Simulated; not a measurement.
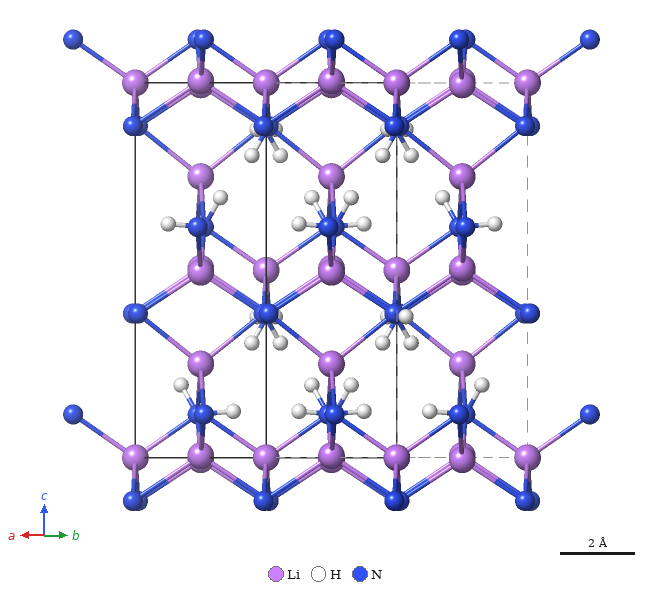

Drawn in the ball-and-stick manner and seen along [110]. The picture spans 1×2×1 cells, one conventional unit cell being drawn with solid lines. Some neighbours outside the box are added.

Size of the cell: a = 5.04 Å, b = 5.04 Å, c = 10.23 Å, α = 90.00°, β = 90.00°, γ = 90.00°.

The composition is LiH$_{2}$N.

To which lattice type does it belong?

Body-centred tetragonal.

What does the coordination shell of N look like?

Each N has four Li and two H (about 2.1 to 2.2 Å to Li, 1.0 Å to H).

Does the bonding give isolated units, chains, sheets or a framework?

With all bonds counted the structure is a three-dimensional framework. Leaving out the bonds to Li, what remains is separate H2N groups.

Starting structure: a structure as deposited in the Crystallography Open Database. Earlier steps of the study may have refined or changed the cell and positions. It was set up as input for a calculation with the program.

The run behind this (32 atoms in its input) was stopped at its time limit after 3.5 min of wall time on one thread of AMD EPYC 7R43 (Zen 3). The host was shared, so the time is rough. The program was a development build.
